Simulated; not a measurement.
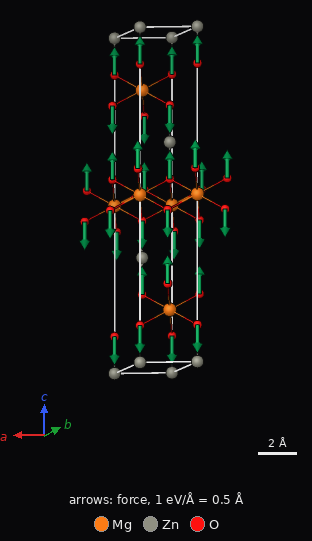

Starting geometry of a crystal of MgZnO$_{2}$ (built on the AlCuO2-166 type type) with the computed forces as green arrows. The picture is a ball-and-stick view of the conventional cell (3 times the calculation's cell), seen from a free direction. Lengths and directions refer to the drawn axes.

These are results of DFT, PBEsol, plane waves, PAW, not measurements. (plane-wave cutoff 420 eV; k-point mesh 8 × 8 × 8; occupations fermi dirac; smearing width 0.03 eV; no spin polarisation; cell and atoms relaxed; force threshold 0.01 eV/Å; at most 120 steps)

What follows when this structure is relaxed?

It isn't relaxed: the largest force vector, on O atoms, is 3.18 eV/Å. The atoms end up moving mostly along the starting forces (cosine between the two patterns 1.00). The largest moves relative to the cell, 0.099 Å, are those of O atoms. Zn and Mg stay in place. The volume changes by −2.1 %, with a = b 3.060 → 3.158 Å (+3.2 %), c 18.241 → 16.767 Å (−8.1 %). Some distances before and after: O–Zn 2.005 → 1.744 Å, Mg–O 2.048 → 2.104 Å. The space group stays R-3m (No. 166). After 7 accepted moves (10 points after the start) the energy has fallen by 281 meV per atom. Largest force component: 3.2 eV/Å at the start, 0.00011 eV/Å at the end. Pressure: −8.34 GPa at the start and 0.00 GPa at the end. The SCF was repeated 3 times at an unchanged geometry on a basis and grid sized afresh for the cell, which shifted the energy by 1.2 meV per atom at most.

The PBEsol relaxation behind this (4 atoms in its input) needed 17 s (wall time) on 2 threads of AMD EPYC 7R13 (Zen 3), with a peak memory of 0.59 GiB. Command: `dft run input.yaml --threads 2 --pin off --max-ram 20275MiB --backend cpu --events-out ev --progress --plain --runs-dir out`. The host was shared, so the time is rough. The program was a development build.
